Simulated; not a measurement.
Run report: B9H2SN9, nudged elastic band (part 3 of 3)

B9H2SN9 (slab, 21 atoms in the cell); DFT PBE-D3(BJ), scalar-relativistic, plane waves, PAW, no spin polarisation; cutoff 420 eV, 2×2×1 k-mesh, Gaussian smearing of 0.02 eV. It belongs to a series of runs on one base structure; here: band between the two ends.

Geometry of the input (Å; fractional positions):
```
7.5300  0.0000  0.0000
-3.7650  6.5212  0.0000
0.0000  0.0000  13.0000
B  0.0114  0.0058  0.0632
N  0.2336  0.1171  0.0635
B  0.0113  0.3394  0.0641
N  0.2336  0.4504  0.0642
B  0.0113  0.6726  0.0633
N  0.2336  0.7837  0.0638
B  0.3447  0.0059  0.0636
N  0.5669  0.1171  0.0638
B  0.3448  0.3393  0.0633
N  0.5669  0.4504  0.0626
B  0.3446  0.6727  0.0639
N  0.5670  0.7838  0.0639
B  0.6781  0.0061  0.0636
N  0.9003  0.1170  0.0640
B  0.6781  0.3394  0.0634
N  0.9003  0.4504  0.0636
B  0.6783  0.6725  0.0629
N  0.9003  0.7838  0.0621
S  0.6808  0.6725  0.3410
H  0.6783  0.8093  0.2746
H  0.5050  0.5195  0.3009
```

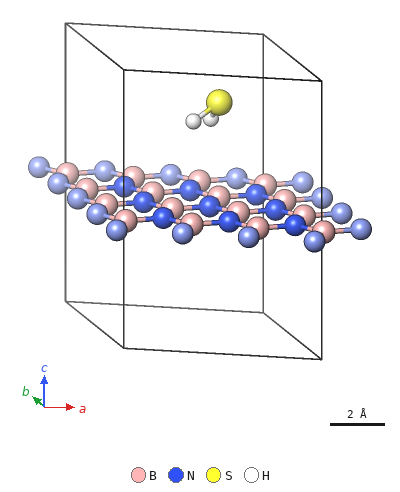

The structure as given in the input (ball-and-stick view of the cell of the calculation, with the vacuum cut short, seen slightly off an axis; neighbours outside the cell are drawn fainter).

## Output, continued
```
--- NEB band (7 images, 30 band iterations, 1077 SCF iterations) ---
  forward barrier  = 1.540372 eV
  backward barrier = 0.098397 eV
  lagrangian_above_aufbau_ev (what the smearing adds, to first order; not taken off the barriers): saddle image +0.000000 eV, end points +0.000000 and +0.000000 eV
  climbing image's point = of a kind that is not told: the force calls were inconclusive, a negative curvature could not be distinguished from the path's own, the only one lies far off the path, or fixed occupations may fill a level only in part (lowest curvatures found: -3.24 and 0.29 eV/Å²)
  energies are F+E_penalty+E_count in eV, relative to image 0
  image     s (Å)  Δ vs image 0  max|band force component| (eV/Å)
      0    0.0000      0.000000                                 —
      1    0.3984      0.006172                          3.861e-2
      2    0.8034      0.046713                          4.351e-2
      3    1.2118      0.266807                          2.694e-2
      4    1.6196      0.970303                          2.790e-2
  *   5    2.0268      1.540372                          2.502e-2
      6    2.4939      1.441975                                 —
  climbing-image geometry (image 5):
  cell:  # Å, volume = 638.3574 Å³
    - [7.53, 0.0, 0.0]
    - [-3.765, 6.521171, 0.0]
    - [0.0, 0.0, 13.0]
  atoms:
    - { symbol: B, position: [0.0021508308305721617, -0.0019918673102276353, 0.06690165058345585] }
    - { symbol: N, position: [0.22457294162367375, 0.11073273186818518, 0.06211379355176986] }
    - { symbol: B, position: [0.0019912275850581806, 0.3333723995514786, 0.06716297995260812] }
    - { symbol: N, position: [0.2248395890500052, 0.4444976530637345, 0.06931391975946102] }
    - { symbol: B, position: [0.0017174498037875185, 0.6666012959374772, 0.0654984632478104] }
    - { symbol: N, position: [0.22460461255725728, 0.7773255282697814, 0.06344725725061796] }
    - { symbol: B, position: [0.3353816350103268, -7.842830263390893e-5, 0.06304193032175108] }
    - { symbol: N, position: [0.5579966306539257, 0.11070182153517481, 0.06292179805833983] }
    - { symbol: B, position: [0.3372722254030114, 0.33308754285432196, 0.06682413864850907] }
    - { symbol: N, position: [0.5573063560638336, 0.4420691209103497, 0.07006358092649033] }
    - { symbol: B, position: [0.3306804512392663, 0.6644724334331064, 0.07252370222231941] }
    - { symbol: N, position: [0.5551589108005935, 0.7803615008017638, 0.09407422873269707] }
    - { symbol: B, position: [0.6709441760604806, 0.004708046376768962, 0.07185970276608859] }
    - { symbol: N, position: [0.8908627306920733, 0.11058749262387986, 0.0688365357453711] }
    - { symbol: B, position: [0.6687856991580574, 0.33357766924860527, 0.06515854559540886] }
    - { symbol: N, position: [0.8913351331742823, 0.4440492129685397, 0.06644983805966288] }
    - { symbol: B, position: [0.6751025810910598, 0.6597775442857232, 0.09986533676406054] }
    - { symbol: N, position: [0.8930677778778939, 0.7780041722687794, 0.07009650547721395] }
    - { symbol: S, position: [0.6836724678068613, 0.6737059364187461, 0.27326224284426914] }
    - { symbol: H, position: [0.5671268949944328, 0.7748386020830821, 0.1839428717655408] }
    - { symbol: H, position: [0.5018826951902118, 0.5010897311133635, 0.28971802939322056] }
```

## The last band as extended XYZ (Å, eV, eV/Å)
```
21
Lattice="7.5300 0.0000 0.0000 -3.7650 6.5212 0.0000 0.0000 0.0000 13.0000" Properties=species:S:1:pos:R:3:forces:R:3 image=0 energy=-5817.52292
B     0.0637    0.0379    0.8211    0.0023   0.0002   0.0022
N     1.3183    0.7635    0.8257   -0.0002   0.0007  -0.0007
B    -1.1925    2.2132    0.8328    0.0022   0.0009  -0.0008
N     0.0635    2.9373    0.8342    0.0003   0.0000   0.0004
B    -2.4474    4.3862    0.8232    0.0025   0.0018   0.0005
N    -1.1917    5.1109    0.8292    0.0008  -0.0005  -0.0005
B     2.5733    0.0386    0.8270   -0.0005  -0.0015   0.0013
N     3.8282    0.7636    0.8290    0.0022   0.0009  -0.0006
B     1.3188    2.2125    0.8223   -0.0007  -0.0010   0.0002
N     2.5731    2.9369    0.8143    0.0008   0.0010   0.0013
B     0.0625    4.3865    0.8307    0.0003   0.0016   0.0020
N     1.3188    5.1111    0.8311   -0.0010  -0.0016  -0.0035
B     5.0829    0.0399    0.8273   -0.0009  -0.0018   0.0015
N     6.3383    0.7633    0.8326   -0.0011   0.0010   0.0000
B     3.8285    2.2133    0.8238    0.0003   0.0000   0.0012
N     5.0833    2.9372    0.8267   -0.0007  -0.0008   0.0003
B     2.5755    4.3857    0.8172   -0.0010   0.0010   0.0015
N     3.8285    5.1112    0.8077    0.0013  -0.0006  -0.0008
S     2.5942    4.3853    4.4336   -0.0038   0.0012   0.0029
H     2.0608    5.2776    3.5693   -0.0045   0.0019  -0.0030
H     1.8466    3.3879    3.9111    0.0015  -0.0042  -0.0056
21
Lattice="7.5300 0.0000 0.0000 -3.7650 6.5212 0.0000 0.0000 0.0000 13.0000" Properties=species:S:1:pos:R:3:forces:R:3 image=1 energy=-5817.51675
B     0.0626    0.0306    0.8344    0.0018   0.0015  -0.0044
N     1.3172    0.7566    0.8427   -0.0017   0.0013  -0.0025
B    -1.1937    2.2062    0.8520    0.0002   0.0004  -0.0058
N     0.0624    2.9304    0.8521   -0.0005   0.0004  -0.0078
B    -2.4489    4.3796    0.8365    0.0020   0.0015  -0.0044
N    -1.1929    5.1040    0.8450    0.0005  -0.0016  -0.0043
B     2.5719    0.0317    0.8430    0.0004   0.0004  -0.0019
N     3.8271    0.7568    0.8457    0.0018   0.0008  -0.0040
B     1.3178    2.2056    0.8375   -0.0001  -0.0016  -0.0051
N     2.5720    2.9300    0.8245   -0.0003   0.0022  -0.0037
B     0.0610    4.3794    0.8434   -0.0029   0.0008  -0.0064
N     1.3172    5.1043    0.8377    0.0011  -0.0004  -0.0072
B     5.0819    0.0333    0.8393   -0.0019   0.0029  -0.0060
N     6.3372    0.7563    0.8489   -0.0001   0.0008  -0.0070
B     3.8273    2.2067    0.8390    0.0001  -0.0020  -0.0046
N     5.0821    2.9304    0.8454    0.0008   0.0001  -0.0055
B     2.5751    4.3789    0.8259    0.0010  -0.0002  -0.0084
N     3.8277    5.1044    0.8118   -0.0016  -0.0004  -0.0029
S     2.5397    4.4548    4.2594   -0.0269   0.0000   0.0649
H     1.7835    5.1829    3.4063    0.0151   0.0028   0.0180
H     1.9142    3.3186    3.8795    0.0112  -0.0098   0.0088
21
Lattice="7.5300 0.0000 0.0000 -3.7650 6.5212 0.0000 0.0000 0.0000 13.0000" Properties=species:S:1:pos:R:3:forces:R:3 image=2 energy=-5817.47621
B     0.0547    0.0273    0.8548    0.0003   0.0006  -0.0129
N     1.3091    0.7535    0.8592    0.0011   0.0002   0.0092
B    -1.2018    2.2029    0.8779   -0.0030   0.0022  -0.0075
N     0.0543    2.9273    0.8780   -0.0005   0.0015  -0.0204
B    -2.4570    4.3763    0.8559   -0.0015  -0.0011  -0.0103
N    -1.2011    5.1008    0.8620    0.0024   0.0022  -0.0011
B     2.5638    0.0286    0.8583   -0.0016   0.0012   0.0080
N     3.8190    0.7538    0.8616   -0.0008  -0.0023   0.0017
B     1.3099    2.2024    0.8585   -0.0003   0.0001  -0.0136
N     2.5641    2.9266    0.8431   -0.0025   0.0002  -0.0276
B     0.0516    4.3757    0.8637   -0.0017  -0.0005  -0.0284
N     1.3087    5.1013    0.8580   -0.0007   0.0006  -0.0644
B     5.0736    0.0315    0.8592    0.0003   0.0029  -0.0266
N     6.3290    0.7530    0.8745   -0.0013   0.0007  -0.0185
B     3.8193    2.2036    0.8585    0.0009   0.0028  -0.0087
N     5.0740    2.9272    0.8684    0.0011  -0.0006  -0.0069
B     2.5688    4.3749    0.8468   -0.0003   0.0009  -0.0723
N     3.8201    5.1013    0.8287   -0.0013   0.0018  -0.0286
S     2.4636    4.5000    4.0908   -0.0539  -0.0033   0.1773
H     1.6856    5.0230    3.1114    0.0446   0.0122   0.1148
H     1.9483    3.2724    3.8610    0.0188  -0.0223   0.0370
21
Lattice="7.5300 0.0000 0.0000 -3.7650 6.5212 0.0000 0.0000 0.0000 13.0000" Properties=species:S:1:pos:R:3:forces:R:3 image=3 energy=-5817.25612
B     0.0440    0.0184    0.8731   -0.0022   0.0197  -0.0147
N     1.2978    0.7454    0.8460   -0.0083   0.0073   0.0577
B    -1.2132    2.1946    0.8923    0.0075  -0.0075   0.0198
N     0.0432    2.9190    0.9043   -0.0041  -0.0050  -0.0193
B    -2.4684    4.3679    0.8685    0.0145   0.0087   0.0042
N    -1.2124    5.0927    0.8598   -0.0158  -0.0102   0.0381
B     2.5523    0.0206    0.8489    0.0037  -0.0010   0.0436
N     3.8076    0.7453    0.8563   -0.0018   0.0203   0.0461
B     1.2997    2.1941    0.8754   -0.0179  -0.0100  -0.0106
N     2.5534    2.9162    0.8831    0.0008   0.0217  -0.0824
B     0.0376    4.3669    0.8998    0.0154   0.0121  -0.0972
N     1.2939    5.0946    0.9438    0.0403  -0.0258  -0.3843
B     5.0612    0.0253    0.8952   -0.0015  -0.0173  -0.0921
N     6.3175    0.7443    0.9012    0.0037   0.0082  -0.0158
B     3.8082    2.1954    0.8687    0.0013  -0.0185   0.0142
N     5.0632    2.9187    0.8779   -0.0113   0.0080   0.0108
B     2.5631    4.3633    0.9423   -0.0640   0.0414  -0.4880
N     3.8106    5.0939    0.8720   -0.0148  -0.0137  -0.1001
S     2.4827    4.5023    3.8309   -0.1545   0.0702   0.4921
H     1.6187    4.9471    2.8618    0.2210  -0.0868   0.5225
H     1.9118    3.2793    3.8090   -0.0118  -0.0219   0.0554
21
Lattice="7.5300 0.0000 0.0000 -3.7650 6.5212 0.0000 0.0000 0.0000 13.0000" Properties=species:S:1:pos:R:3:forces:R:3 image=4 energy=-5816.55262
B     0.0337    0.0045    0.8741   -0.0293   0.0213   0.0036
N     1.2857    0.7339    0.8204    0.0023  -0.0017   0.0443
B    -1.2247    2.1830    0.8832   -0.0038   0.0061   0.0338
N     0.0317    2.9079    0.9079    0.0033  -0.0108   0.0120
B    -2.4801    4.3572    0.8613    0.0055  -0.0231   0.0344
N    -1.2245    5.0808    0.8393   -0.0024   0.0349   0.0550
B     2.5399    0.0095    0.8289    0.0104  -0.0103   0.0232
N     3.7959    0.7340    0.8334   -0.0261  -0.0141   0.0604
B     1.2910    2.1822    0.8750   -0.0379   0.0205   0.0123
N     2.5437    2.8994    0.9127   -0.0253   0.0139  -0.0228
B     0.0180    4.3538    0.9319    0.1019   0.0483  -0.1167
N     1.2691    5.0905    1.0873    0.0710  -0.0429  -0.8387
B     5.0469    0.0212    0.9256    0.0047  -0.1199  -0.0997
N     6.3055    0.7326    0.9030    0.0068  -0.0048   0.0177
B     3.7957    2.1831    0.8586    0.0223   0.0116   0.0476
N     5.0516    2.9072    0.8712    0.0008  -0.0043   0.0124
B     2.5730    4.3379    1.1269   -0.2323   0.1435  -1.0643
N     3.8035    5.0829    0.9077   -0.0223   0.0224  -0.0551
S     2.5203    4.4695    3.6250   -0.6206   0.3897   0.4053
H     1.5170    4.9737    2.6410    0.8677  -0.5198   1.4270
H     1.8944    3.2821    3.7755   -0.0967   0.0394   0.0083
21
Lattice="7.5300 0.0000 0.0000 -3.7650 6.5212 0.0000 0.0000 0.0000 13.0000" Properties=species:S:1:pos:R:3:forces:R:3 image=5 energy=-5815.98255
B     0.0237   -0.0130    0.8697    0.0027  -0.0037   0.0063
N     1.2741    0.7221    0.8075   -0.0002   0.0006   0.0046
B    -1.2402    2.1740    0.8731   -0.0018   0.0002   0.0058
N     0.0195    2.8986    0.9011    0.0043  -0.0055   0.0018
B    -2.4968    4.3470    0.8515    0.0048  -0.0014   0.0047
N    -1.2354    5.0691    0.8248    0.0021  -0.0022  -0.0008
B     2.5257   -0.0005    0.8195    0.0074  -0.0042   0.0018
N     3.7849    0.7219    0.8180    0.0023  -0.0006  -0.0006
B     1.2856    2.1721    0.8687    0.0047  -0.0005   0.0050
N     2.5321    2.8828    0.9108   -0.0020  -0.0027   0.0014
B    -0.0117    4.3331    0.9428   -0.0024   0.0025  -0.0095
N     1.2423    5.0889    1.2230   -0.0006  -0.0005  -0.0080
B     5.0345    0.0307    0.9342   -0.0035   0.0009  -0.0061
N     6.2918    0.7212    0.8949    0.0068  -0.0009   0.0004
B     3.7800    2.1753    0.8471    0.0038  -0.0039   0.0063
N     5.0399    2.8957    0.8638    0.0049  -0.0029   0.0056
B     2.5995    4.3025    1.2982    0.0027  -0.0019   0.0105
N     3.7956    5.0735    0.9113    0.0013   0.0025   0.0017
S     2.6116    4.3934    3.5524   -0.0001   0.0002  -0.0072
H     1.3532    5.0529    2.3913   -0.0167   0.0113  -0.0092
H     1.8926    3.2677    3.7663   -0.0205   0.0128  -0.0143
21
Lattice="7.5300 0.0000 0.0000 -3.7650 6.5212 0.0000 0.0000 0.0000 13.0000" Properties=species:S:1:pos:R:3:forces:R:3 image=6 energy=-5816.08095
B     0.0105   -0.0303    0.8653   -0.0048   0.0081  -0.0068
N     1.2596    0.7104    0.7779    0.0018  -0.0005   0.0018
B    -1.2601    2.1650    0.8424    0.0122  -0.0016   0.0037
N     0.0032    2.8877    0.8790   -0.0033   0.0019   0.0018
B    -2.5209    4.3386    0.8441    0.0047  -0.0001  -0.0008
N    -1.2519    5.0570    0.7941   -0.0010  -0.0030   0.0101
B     2.5086   -0.0105    0.7894    0.0037  -0.0038  -0.0035
N     3.7700    0.7123    0.7838   -0.0015   0.0022  -0.0008
B     1.2769    2.1627    0.8576   -0.0054   0.0029   0.0054
N     2.5131    2.8734    0.9336    0.0068  -0.0011  -0.0069
B    -0.0403    4.3137    0.9348    0.0044   0.0002  -0.0173
N     1.2124    5.0856    1.3088   -0.0098   0.0132  -0.0026
B     5.0202    0.0348    0.9216    0.0021  -0.0134   0.0046
N     6.2759    0.7104    0.8706   -0.0006  -0.0042   0.0001
B     3.7571    2.1708    0.8344   -0.0067  -0.0006   0.0072
N     5.0224    2.8855    0.8442    0.0005   0.0016  -0.0042
B     2.6028    4.2792    1.4645   -0.0060  -0.0015   0.0018
N     3.7791    5.0648    0.9453   -0.0041  -0.0062   0.0037
S     2.8276    4.2507    3.4754   -0.0010   0.0047  -0.0007
H     1.0850    5.1898    2.3482    0.0035   0.0047   0.0050
H     1.9664    3.2391    3.7348    0.0045  -0.0035  -0.0016
```

The PBE-D3(BJ) path search behind this (21 atoms in its input) took 16 min on one thread of AMD EPYC 7B13 (Zen 3), with a peak memory of 1.2 GiB. Launch command: `dft run input.yaml --threads 1 --pin off --max-ram 3072MiB --backend cpu --events-out ev --progress --plain --runs-dir out`. The host was shared with other jobs. The program was a development build.
